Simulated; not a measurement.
**Single-point calculation of HfSiO4**

System: HfSiO4 (P-6m2, 6 atoms in the cell).
Method: DFT PBE, scalar-relativistic, plane waves, PAW, no spin polarisation.

The structure was made by a generator, so it may or may not be a known phase. Figures and captions count atoms from 1; the log counts them from 0 in places.

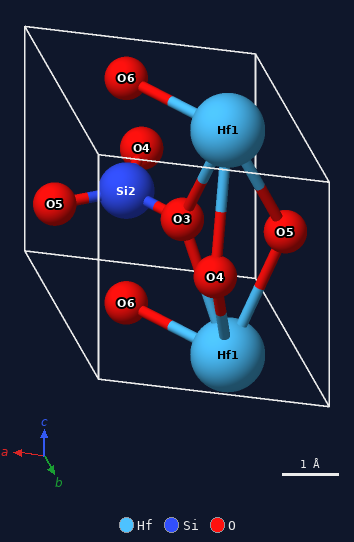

Figure 1. The structure (ball-and-stick view of the cell of the calculation, seen at an oblique angle; atoms are numbered from 1 in the order of the input).

**Results in brief**

```csv
quantity,value
outcome,converged
space group (tolerance 0.01 Å),P-6m2 (187)
electrons treated,54
free energy,−18616.9436 eV
Fermi energy,10.261 eV
gap on the k-point mesh,none (metallic)
pressure,54.46 GPa
largest force (length of the vector),11.662 eV/Å
hardware,"1 thread of Intel Xeon @ 2.70GHz, 189 GiB of memory available, shared host"
wall time,9.6 s
peak memory,0.36 GiB
```

**Notes**

Spin–orbit coupling is left out, which matters for Hf.

**Input**
```yaml
crystal:
  lattice:
    - [4.24344156, 0.0, 0.0]
    - [-2.12172078, 3.67492819, 0.0]
    - [0.0, 0.0, 4.93046563]
  atoms:
    - { symbol: Hf, position: [0.33333333, 0.66666667, 0.0] }
    - { symbol: Si, position: [0.66666667, 0.33333333, 0.5] }
    - { symbol: O, position: [0.48221361, 0.51778639, 0.5] }
    - { symbol: O, position: [0.48221361, 0.96442723, 0.5] }
    - { symbol: O, position: [0.03557277, 0.51778639, 0.5] }
    - { symbol: O, position: [0.66666667, 0.33333333, 0.0] }
basis:
  ecutwfc: 420
kpoints:
  mp_grid: { grid: [6, 6, 4] }
hamiltonian:
  xc: pbe
scf:
  occupations: { method: gaussian, width: 0.1 }
  lower_state_search: "off"
output:
  forces: true
  stress: true
  eigenvalues: true
```

Launched with:
```bash
dft run input.yaml --threads 1 --pin off --max-ram 2560MiB --backend cpu --events-out ev --progress --plain --runs-dir out
```

**What the program printed**
```
Engine: dft, x86_64-unknown-linux-gnu
Pseudopotentials: kind: paw
Pseudopotential: Hf, paw, valence charge 26, recommended cutoff 420 eV (normal), Hf.paw
Pseudopotential: Si, paw, valence charge 4, recommended cutoff 420 eV (normal), Si.paw
Pseudopotential: O, paw, valence charge 6, recommended cutoff 420 eV (normal), O.paw
Functional definition: PBE
  parameter kappa = 0.804
  parameter beta = 0.06672455060314922
  exchange = pbe_x(kappa = kappa, mu = beta*pi^2/3)
  correlation = pbe_c(beta = beta)
Crystal: 6 atoms, lattice volume = 76.887 Å³
Basis set: ecut = 420 eV, 1499 PW (Γ), exchange–correlation on 60×60×72 points (8 copies of the dense FFT grid, shifted against one another)
Bands: 33, of which v1, the nominal top of the filled ones, is band 27 counted from 1 (26 counted from 0)
Symmetry: 12 space group operations
Space group: P-6m2 (ITA 187), of the structure as read, at distance tolerance 4.3e-5 Å
k-points: 21 of 144 (time reversal used)
Non-local potential: Hf, projectors of the file, l = 0: 3, l = 1: 2, l = 2: 2, l = 3: 3
Non-local potential: Si, projectors of the file, l = 0: 2, l = 1: 2, l = 2: 2
Non-local potential: O, projectors of the file, l = 0: 2, l = 1: 2, l = 2: 1
PAW form: soft (Blöchl's): semilocal exchange-correlation on the pseudo side does not see the compensation charge
PAW one-centre angular grid: Hf, 590 points (default); XC on 64 Gauss nodes
PAW one-centre angular grid: Si, 110 points (default); XC on 64 Gauss nodes
PAW one-centre angular grid: O, 110 points (default); XC on 64 Gauss nodes
Initial density: superposition of atomic densities (neutral atoms: chi_scale 0, normalization atom), corrected by the library's trained network
Initial wavefunctions: pseudopotential atomic-orbital guess
Functional: x = pbe(κ = 0.804, μ = 0.2195149727645171), c = pbe(β = 0.06672455060314922)
SCF iter   1: F=—  HF=-18616.968097 eV  |F-HF|=—  |Δ(HF+E_count)|=         —  Δρ=1.44e-2  dr2=1.04e-1  ethr=1.77e-3  ⟨swp⟩=5.5  Hψ=2986  notcnv=0
preconditioner: auto → LDOS  [metal: Δε(μ)=0.020 eV  Ē_g=11.943 eV  σ=0.100 eV  W_gap=0.11  n_scr=22 (ndim 8)  ℏωp=28.7 eV  f_vac=0.107  D(μ)=5.52/eV (n_scr^D=58)  β→1.0]
SCF iter   2: F=—  HF=-18616.944115 eV  |F-HF|=—  |Δ(HF+E_count)|=   2.40e-2  Δρ=6.89e-3  dr2=3.19e-2  ethr=1.93e-4  ⟨swp⟩=2.0  Hψ=1431  notcnv=0  defer=23
SCF iter   3: F=—  HF=-18616.943833 eV  |F-HF|=—  |Δ(HF+E_count)|=   2.82e-4  Δρ=3.51e-3  dr2=5.79e-3  ethr=5.91e-5  ⟨swp⟩=2.0  Hψ=1134  notcnv=0  defer=23
SCF iter   4: F=—  HF=-18616.943868 eV  |F-HF|=—  |Δ(HF+E_count)|=   3.55e-5  Δρ=1.75e-3  dr2=2.18e-3  ethr=1.07e-5  ⟨swp⟩=2.0  Hψ=1210  notcnv=0  defer=23
SCF iter   5: F=—  HF=-18616.943516 eV  |F-HF|=—  |Δ(HF+E_count)|=   3.52e-4  Δρ=4.70e-4  dr2=1.38e-4  ethr=4.04e-6  ⟨swp⟩=2.5  Hψ=1217  notcnv=0  defer=23
SCF iter   6: F=—  HF=-18616.943516 eV  |F-HF|=—  |Δ(HF+E_count)|=   1.65e-7  Δρ=1.61e-4  dr2=1.07e-5  ethr=2.56e-7  ⟨swp⟩=2.0  Hψ=1055  notcnv=0  defer=23
SCF iter   7: F=—  HF=-18616.943578 eV  |F-HF|=—  |Δ(HF+E_count)|=   6.24e-5  Δρ=4.85e-5  dr2=1.80e-6  ethr=1.98e-8  ⟨swp⟩=2.0  Hψ=928  notcnv=0  defer=21
SCF iter   8: F=—  HF=-18616.943579 eV  |F-HF|=—  |Δ(HF+E_count)|=   4.47e-7  Δρ=1.45e-5  dr2=3.11e-7  ethr=3.33e-9  ⟨swp⟩=2.7  Hψ=1234  notcnv=0  defer=21
SCF iter   9: F=-18616.943579 eV  HF=-18616.943579 eV  |F-HF|=6.32e-9  |Δ(HF+E_count)|=   5.43e-8  Δρ=3.25e-6  dr2=7.74e-9  ethr=1.85e-10  ⟨swp⟩=8.1  Hψ=2619  notcnv=0
SCF 1 converged in 9 iterations: F = -18616.943579 eV  dr2 = 7.74e-9
  greatest PAW one-centre occupation: 0.999 electrons in one spin orbital (limit 2), on the Hf atom at site 0 (counted from 0), in its partial waves of l = 3
```

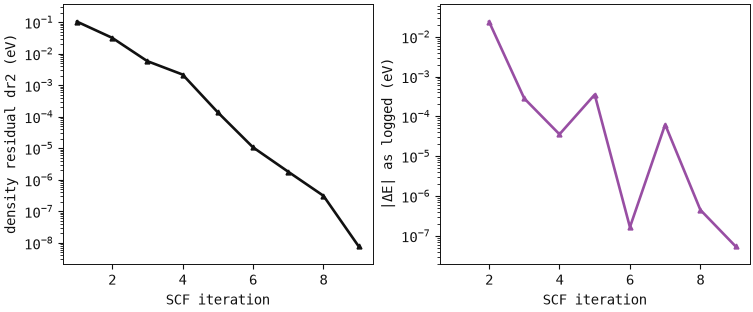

Figure 2. Convergence of the self-consistent field: density residual dr2 and size of the energy change against the SCF iteration. The residual falls at every step.

```
SCF converged after 9 iterations
Free energy (F): -18616.943579 eV
Harris-Foulkes:  -18616.943579 eV  (|F-HF|=6.32e-9)
Internal energy: -18616.913363 eV  (E = F + TS)
E sigma→0 (E₀):  -18616.928471 eV
Entropy (-TS):   -0.030216 eV (-5.036 meV/atom)
Fermi energy:    10.260910 eV
--- Per-component energies (eV) ---
  E_band       = -252.563844
  E_kinetic    = 1184.465004
  E_local      = -8114.353533  (includes V_loc(G=0)·N_el)
  E_nonlocal   = -1013.753413
  E_hartree    = 3549.161252
  E_xc         = -652.197206
  E_vxc        = -691.494926  (∫ρ·V_xc dr)
  E_paw        = -8072.761562  (= ΣΔE_a)
  E_vpaw       = 1284.232713  (= ΣTr[D̂ρ^β])
  E_aug_tail   = 0.009918  (compensation charges beyond the density's cutoff)
  E_ewald      = -5497.483823
  E_smearing   = -0.030216  (= −TS)
  E_closure    = -0.000000  (closes the sum)
  Σ components = -18616.943579   (vs F -18616.943579, Δ=0.00e0)
--- Forces (eV/Å), atoms counted from 1 ---
  atom   1  Hf     0.00000000    -0.00000000     0.00000000
  atom   2  Si     0.00000000    -0.00000000     0.00000000
  atom   3  O    -10.09993321     5.83119916     0.00000000
  atom   4  O     -0.00000000   -11.66239831     0.00000000
  atom   5  O     10.09993321     5.83119916     0.00000000
  atom   6  O      0.00000000     0.00000000     0.00000000
  max |Σ_I F_I| component: 1.89e-15 eV/Å
--- Stress (GPa, compression-positive) ---
       99.154225       0.000000       0.000000
        0.000000      99.154225       0.000000
        0.000000       0.000000     -34.925398
  P = ⅓ Tr σ = 54.4610 GPa (544.610 kbar)
--- Band table (eV; the first three rows and the last of 21) ---
  k-point 0: bands = ["-54.8639", "-23.4143", "-23.2520", "-23.2520", "-11.9595", "-8.4737", "-8.4737", "-8.4264", "-4.8926", "-4.8818", "-4.8818", "-4.8578", "-4.8578", "-4.7880", "-4.7730", "0.4721", "2.4893", "3.9218", "3.9218", "5.2274", "5.2274", "6.2754", "6.2754", "7.3138", "9.3828", "9.9549", "9.9549", "10.5321", "11.7733", "11.9663", "11.9663", "12.8303", "12.8303"]
  k-point 1: bands = ["-54.8639", "-23.4184", "-23.2518", "-23.2518", "-11.9087", "-8.4824", "-8.4783", "-8.4783", "-4.8936", "-4.8838", "-4.8838", "-4.8573", "-4.8573", "-4.7880", "-4.7732", "0.4793", "2.6904", "3.9430", "3.9430", "4.9851", "4.9851", "6.5265", "6.7228", "6.7228", "9.7653", "9.9171", "9.9171", "10.5329", "11.6658", "11.6658", "12.4019", "12.7824", "12.7824"]
  k-point 2: bands = ["-54.8639", "-23.4225", "-23.2515", "-23.2515", "-11.8562", "-8.5405", "-8.4828", "-8.4828", "-4.8946", "-4.8857", "-4.8857", "-4.8569", "-4.8569", "-4.7880", "-4.7734", "0.5277", "2.8087", "3.9893", "3.9893", "4.7751", "4.7751", "6.0556", "7.1746", "7.1746", "9.8430", "9.8430", "9.9280", "10.5340", "11.3285", "11.3285", "12.7327", "12.7327", "12.8974"]
  k-point 20: bands = ["-54.8634", "-23.4191", "-23.2804", "-23.2675", "-10.5383", "-10.3869", "-8.6113", "-8.3541", "-4.8901", "-4.8877", "-4.8799", "-4.8571", "-4.8566", "-4.7962", "-4.7917", "2.4630", "3.5075", "4.5699", "4.8995", "4.9640", "5.1126", "5.5899", "5.9033", "7.3102", "7.6137", "8.5814", "9.1581", "9.6969", "10.8214", "11.7410", "11.7449", "12.9726", "15.3439"]
```

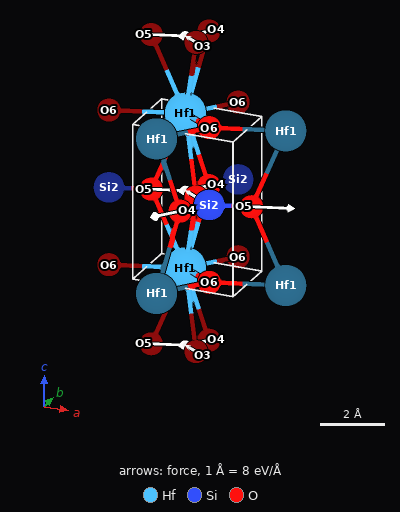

Figure 3. Forces on the atoms as white arrows (ball-and-stick view of the cell of the calculation, seen slightly off an axis; neighbours outside the cell are drawn fainter; atoms are numbered from 1 in the order of the input). The largest act on O3, O4, O5 (11.66 eV/Å). The geometry is not a stationary point of this energy.

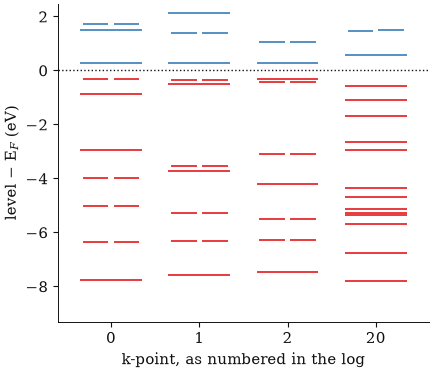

Figure 4. Kohn–Sham levels near the Fermi level (dotted) at the few k-points that the log prints; levels within 0.02 eV of each other stand side by side. The system is metallic on the full mesh.
